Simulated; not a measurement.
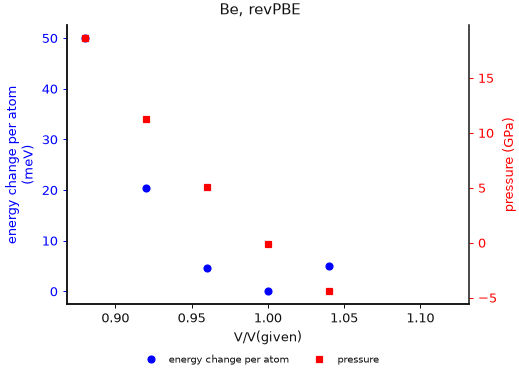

The plot gives the computed energy change per atom and pressure against V/V(given) for Be, space group Im-3m (No. 229).

Cell as given: a = 2.182 Å, b = 2.182 Å, c = 2.182 Å, α = 109.47°, β = 109.47°, γ = 109.47°; 1 atom.

Computed with an electronic-structure code: plane-wave DFT, scalar-relativistic PAW made under PBE with cores redone for the functional, no dispersion; the given relaxed cell is scaled uniformly, energy at zero smearing counts from the unscaled cell, pressure at the given Fermi-Dirac smearing is positive in compression. Level: revPBE, no spin polarisation.

- wave cutoff: 420 eV
- smearing width: 0.1 eV
- k mesh: 20×20×20

V(given) is 8.00 Å³/atom.

The points at V/V(given) 1.08 and 1.12 are left out of the plot. What values does the calculation give there?

```
V/V(given)  energy change per atom (meV)  pressure (GPa)
      1.08                         17.83           -8.01
      1.12                         37.24          -10.99
```

Timing: 7 timed runs behind this (revPBE equation of state) took 0.61 to 0.94 s of wall time each (median 0.7 s), on 2 threads of Arm Neoverse V1. The hosts were shared, and the program was a development build.
